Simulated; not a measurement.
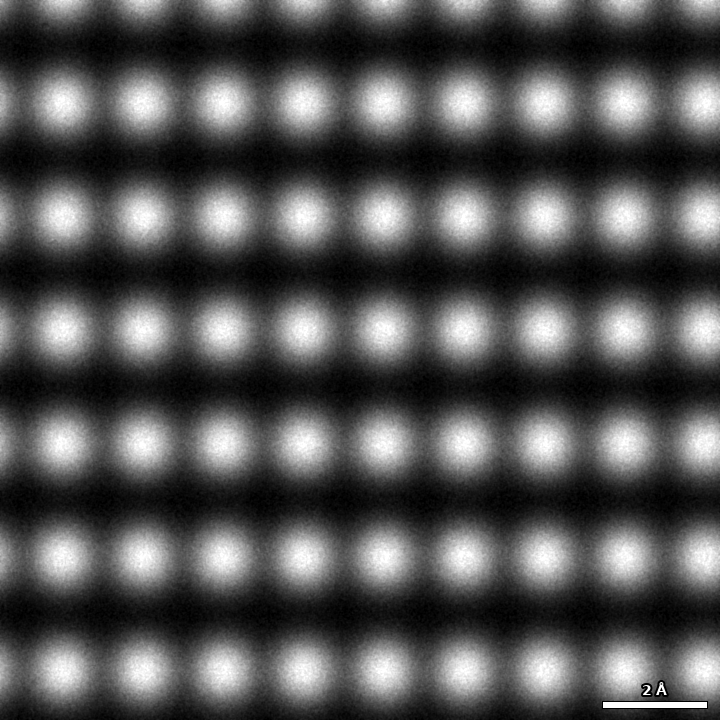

Z-contrast image of Pt (Im-3m, No. 229) along [110]. Simulated incoherent Z contrast: every atom adds Z^1.7 spread by a probe of 0.92 Å full width; channelling and multiple scattering are left out. The display is stretched by a gamma of 0.8; percentages refer to the linear signal. Shot noise was added. Model: the geometry given to an electronic-structure calculation, possibly off equilibrium; the starting structure was generated, so it need not be a known form of this composition.

> Describe what the image shows.

The columns repeat on a rectangular net of 1.56 × 2.21 Å (plane group p2mm). All columns are alike (Pt). The shortest distance between visible columns is 1.56 Å in projection. Along the beam the structure repeats every 4.42 Å (by the cell; the image doesn't show it).

The run behind this took 1.8 s on 2 threads of Arm Neoverse V2. The host was shared, and the program was a development build.
